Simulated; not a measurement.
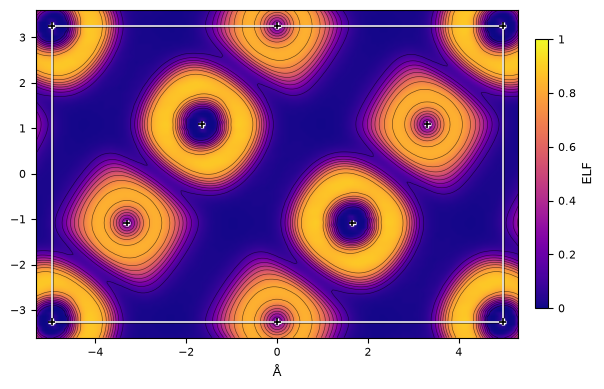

The electron localisation function on a plane through atoms (crosses mark nuclei in the plane).

Theory: DFT, PBE, plane waves, PAW.

Candidates:
A. CaO, a = 3.49 Å, b = 3.49 Å, c = 8.16 Å, α = 90.00°, β = 90.00°, γ = 120.00°. Space group R-3m; started from the rocksalt prototype, which need not be the ambient phase; changed on purpose from its base cell (epitaxial 111 strain +3.0%); computed pressure about −2 GPa in this cell.
B. BaO, a = 3.76 Å, b = 3.76 Å, c = 9.93 Å, α = 90.00°, β = 90.00°, γ = 120.00°. Space group R-3m; started from the rocksalt prototype, which need not be the ambient phase; changed on purpose from its base cell (epitaxial 111 strain -4.0%); computed pressure about 5 GPa in this cell.
C. MgSe, a = 4.16 Å, b = 4.16 Å, c = 10.38 Å, α = 90.00°, β = 90.00°, γ = 120.00°. Space group R3m; started from the zincblende prototype, which need not be the ambient phase; changed on purpose from its base cell (epitaxial 111 strain -1.0%).

Q: Which system is this?

A: Candidate B: BaO on the (110) plane of the conventional cell, which holds Ba and O. Ba–O (2.73 Å): the ELF is about 0.15 at the midpoint; an ionic contact with no shared pair.

Timing: 3 timed runs behind this (PBE single point; inputs of 2 atoms) took 1.1 to 2.2 s of wall time each, on 2 threads of AMD EPYC 7R13 (Zen 3). Launch command of the longest: `dft run input.yaml --threads 2 --pin off --max-ram 20275MiB --backend cpu --events-out ev --progress --plain --runs-dir out`. The hosts were shared, so the times are rough. The program was a development build.
